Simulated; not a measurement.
# ZnS2: what the fields show

Input file:

```
crystal:
  lattice:
    - [5.9992855568, 0.0, 0.0]
    - [0.0, 5.9992855568, 0.0]
    - [0.0, 0.0, 5.9992855568]
  atoms:
    - { symbol: Zn, position: [0.0, 0.0, 0.0] }
    - { symbol: Zn, position: [0.0, 0.5, 0.5] }
    - { symbol: Zn, position: [0.5, 0.0, 0.5] }
    - { symbol: Zn, position: [0.5, 0.5, 0.0] }
    - { symbol: S, position: [0.1004791129, 0.6004791129, 0.8995208871] }
    - { symbol: S, position: [0.8995208871, 0.3995208871, 0.1004791129] }
    - { symbol: S, position: [0.8995208871, 0.1004791129, 0.6004791129] }
    - { symbol: S, position: [0.1004791129, 0.8995208871, 0.3995208871] }
    - { symbol: S, position: [0.6004791129, 0.8995208871, 0.1004791129] }
    - { symbol: S, position: [0.3995208871, 0.1004791129, 0.8995208871] }
    - { symbol: S, position: [0.6004791129, 0.6004791129, 0.6004791129] }
    - { symbol: S, position: [0.3995208871, 0.3995208871, 0.3995208871] }
basis:
  ecutwfc: 420
kpoints:
  mp_grid: { grid: [6, 6, 6] }
  band_path:
    path:
      - [[0.0, 0.0, 0.0], [0.0, 0.5, 0.0], [0.5, 0.5, 0.0], [0.0, 0.0, 0.0], [0.5, 0.5, 0.5], [0.0, 0.5, 0.0]]
      - [[0.5, 0.5, 0.5], [0.5, 0.5, 0.0], [0.5, 0.0, 0.0]]
    npoints: 10
hamiltonian:
  xc: pbe
scf:
  occupations: { method: gaussian, width: 0.02 }
  n_extra_bands: 30
output:
  forces: true
  stress: true
  eigenvalues: true
  populations: true
  dos: { projected: true, de: 0.02, nscf_kmesh: { grid: [9, 9, 9] } }
  bader: false
  write_density: true
  write_potential: true
  elf: true
  volumetric_format: npy
```

Command:

```sh
dft run input.yaml --threads 1 --pin off --max-ram 2560MiB --backend cpu --events-out ev --progress --plain --runs-dir out
```

Below, planes, directions and counts refer to the conventional cell (a = 6.00 Å, b = 6.00 Å, c = 6.00 Å, α = 90.00°, β = 90.00°, γ = 90.00°).

Space group Pa-3; a generated structure, not necessarily the stable one.

These are results of DFT PBE, scalar-relativistic, plane waves, PAW, not measurements.

The density is the valence pseudo-density of a PAW calculation; it isn't the true density close to the nuclei.

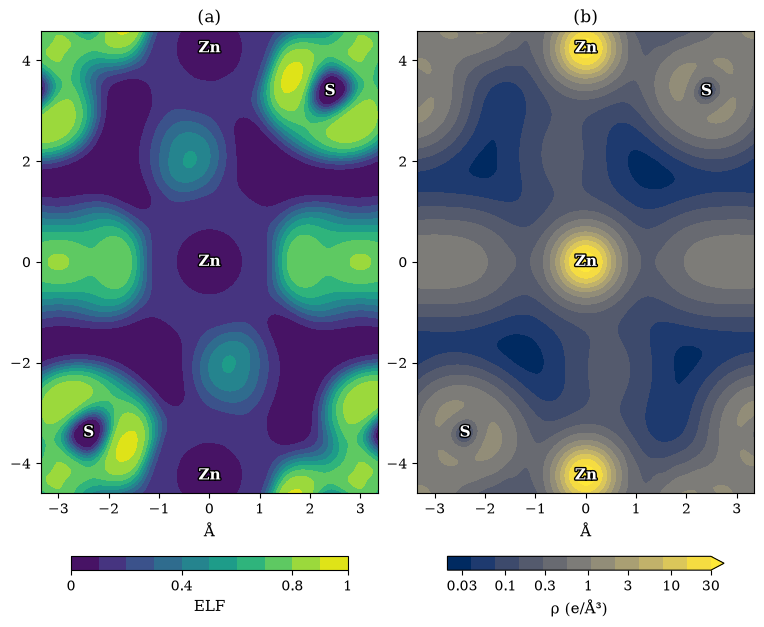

Figure 1. (a) ELF; (b) valence pseudo-density on the (011) plane of the conventional cell.

Question: What does the map show?

Answer: The plane passes through Zn and S nuclei.
Atoms just off the plane (S, 0.9 Å away) can leave unmarked features too.
Zn–S (2.54 Å): the density is about 0.36 e/Å³ at the midpoint; the ELF peaks at about 0.90 in the valence shell of S, 0.8 Å from its nucleus, and is about 0.50 at the midpoint.
Between the atoms the lowest density in this plane is 0.03 e/Å³.

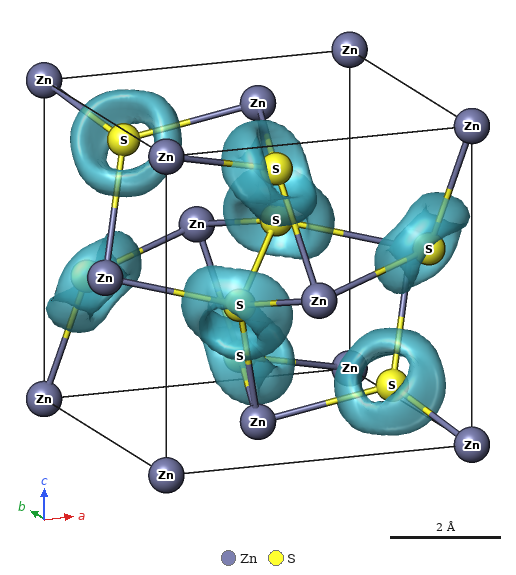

Figure 2. Isosurface of the ELF at 0.85 (cyan), seen slightly off an axis. Only the valence region is drawn (cores and ρ < 0.01 e/Å³ removed). Sticks mark near contacts.

Question: Where are the electrons localised?

Answer: The ELF exceeds this value in eight regions wrapped around S (the valence shell of each), counted in one cell of 12 atoms. Regions shared between cells count once.


S–S (2.09 Å): the ELF peaks at about 0.80 between the atoms; a covalent bond.

Question: Does the calculation make it a metal, or give it a gap?

Answer: It is gapped, with a Kohn–Sham gap of 1.4 eV at the computed k-points (the band edges may lie off the mesh, which would make the gap smaller).

The PBE single point behind this (12 atoms in its input) took 75 s of wall time on one thread of AMD EPYC 7R43 (Zen 3), with a peak memory of 0.96 GiB. The host was shared with other jobs. The program was a development build.
